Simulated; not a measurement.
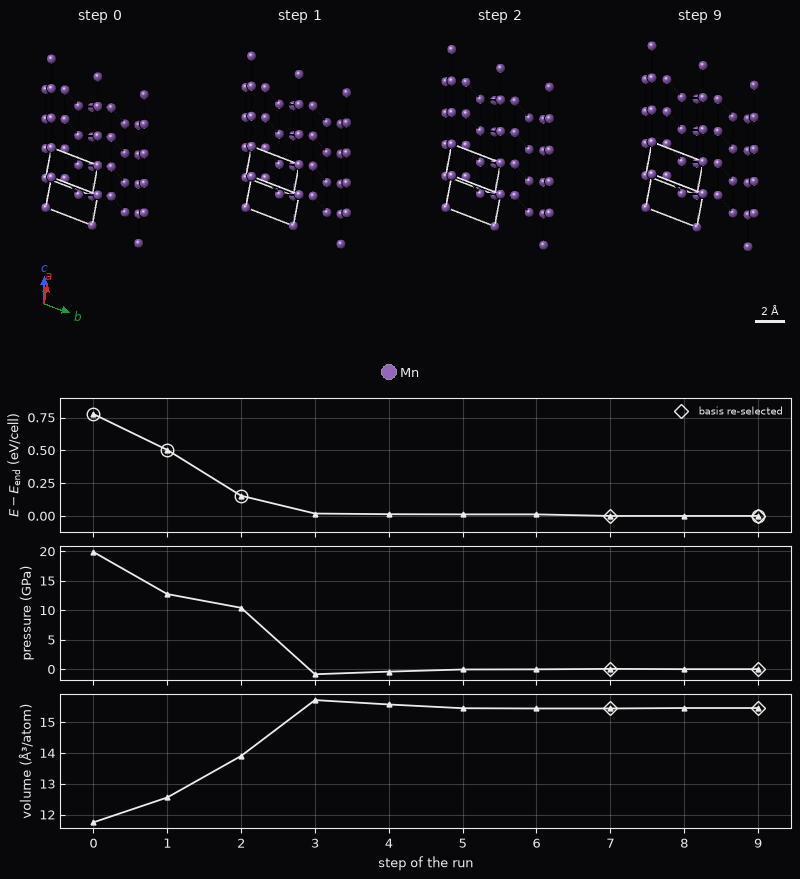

Frames of a relaxation of crystalline Mn (a generated structure, set up in P6/mmm), marked on the history of the run. Style: ball-and-stick. Shown: the cell of the calculation, repeated 1 × 2 × 4 with one cell outlined, from a free direction.

Phase: omega (AlB2-type).

Computed with an electronic-structure code, DFT, r2SCAN, plane waves (500 eV) with PAW, scalar-relativistic.

Input
```yaml
crystal:
  lattice:
    - [4.0493320461, 0.0, 0.0]
    - [-2.024666023, 3.5068244202, 0.0]
    - [0.0, 0.0, 2.4822405442]
  atoms:
    - { symbol: Mn, position: [0.0, 0.0, 0.0], spin: 3.0 }
    - { symbol: Mn, position: [0.3333333333, 0.6666666667, 0.5], spin: 3.0 }
    - { symbol: Mn, position: [0.6666666667, 0.3333333333, 0.5], spin: 3.0 }
hamiltonian:
  xc: r2scan
  pseudopotentials:
    kind: paw
    paw:
      Mn: "pseudopotentials/Mn.paw"
basis:
  ecutwfc: 500
  fft_grid_basis: typed
kpoints:
  mp_grid: { grid: [9, 9, 13], shift: [0, 0, 0] }
magnetization:
  spin_polarized: true
scf:
  occupations: { method: fermi_dirac, width: 0.05 }
relax:
  max_steps: 60
  f_tol: 0.01
  cell: {}
```

Launched with:
```bash
dft run input.yaml --threads 1 --pin off --max-ram 3584MiB --backend cpu --events-out ev --progress --plain --runs-dir out
```

> What happens along the run?

The energy falls by 0.776 eV per cell of the calculation in 7 accepted moves (9 points after the start). All forces vanish by symmetry, so only the cell relaxes. Pressure: 19.89 GPa at the start and 0.01 GPa at the end. The SCF was repeated twice at an unchanged geometry on a basis and grid sized afresh for the cell, which shifted the energy by 12.0 meV per cell of the calculation at most. No atom moves by more than 0.005 Å relative to the cell. The volume changes by +31.6 %, with a = b 4.049 → 4.459 Å (+10.1 %), c 2.482 → 2.693 Å (+8.5 %). Some distances before and after: Mn1–Mn2 2.647 → 2.905 Å, Mn2–Mn3 2.338 → 2.574 Å, Mn1–Mn1 2.482 → 2.693 Å. The space group stays P6/mmm (No. 191). The run may lie on a higher electronic state than the lowest, so the end point isn't shown to be the ground-state structure. Energy changes below include the shifts from bases selected anew. From step 0 to 1: volume +6.9 %, energy −0.273 eV per cell of the calculation. From step 1 to 2: volume +10.7 %, energy −0.349 eV per cell of the calculation. From step 2 to 9: volume +11.2 %, energy −0.154 eV per cell of the calculation.

The r2SCAN relaxation behind this (3 atoms in its input) needed 8.9 min on one thread of Intel Xeon Platinum 8259CL (Skylake/Cascade Lake). The host was shared, so the time is rough. The program was a development build.
